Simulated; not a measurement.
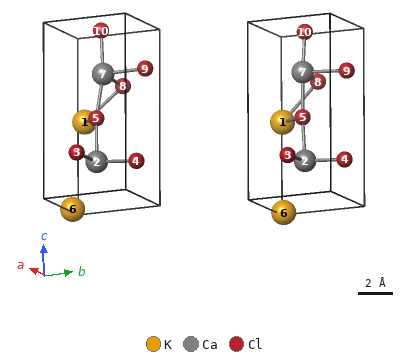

Two geometries of a crystal of KCaCl₃ (built on the KNbO3-160 type type), drawn at one scale. One is the start of a relaxation, the other its converged end. Style: ball-and-stick. Shown: the cell of the calculation, from a free direction.

These are results of DFT, PBEsol, plane waves, PAW, not measurements. (plane-wave cutoff 420 eV; k-point mesh 4 × 4 × 2; occupations fermi dirac; smearing width 0.05 eV; no spin polarisation; cell and atoms relaxed; force threshold 0.01 eV/Å; at most 120 steps)

### Which one is relaxed?

The left one is the relaxed one. Case: shaken. After 10 accepted moves (13 points after the start) the energy has fallen by 0.399 eV per cell of the calculation. The largest force component goes from 1.3 to 0.0053 eV/Å. Pressure: 0.29 GPa at the start and 0.00 GPa at the end. The line search rejected the trial steps at points 4, 9 of the run, counted from 0. At 1 point the geometry stayed and the basis and grid were re-selected for the new cell (energy shift of less than 0.05 meV per cell of the calculation at most each time). The largest move relative to the cell is that of Cl8, 0.57 Å roughly along [−2 3 −1]. Largest moves by element: Cl 0.57 Å, K 0.47 Å, Ca 0.30 Å. Cell: a 5.293 → 5.340 Å (+0.9 %), b 5.381 → 5.340 Å (−0.8 %), c 10.797 → 10.664 Å (−1.2 %), α 88.7° → 87.7°, β 89.2° → 87.7°, γ 88.6° → 89.0°. Volume −1.2 %. Among the contacts that change: K6–Cl8 3.738 → 4.503 Å, K1–Cl4 3.956 → 4.498 Å, K6–Cl10 3.875 → 4.362 Å, K1–Cl5 3.893 → 4.361 Å. Among the angles between lasting bonds that change: Cl5–Ca7–Cl9 88.8° → 102.6°, Cl5–K1–Cl5 96.9° → 108.9°, K1–Cl5–K1 96.9° → 108.9°. The space group (tolerance 0.01 Å) goes from P1 (No. 1) to Cc (No. 9). Cost: 2.2 min on 2 threads of Arm Neoverse V2, on a shared host, peak memory 0.59 GiB.
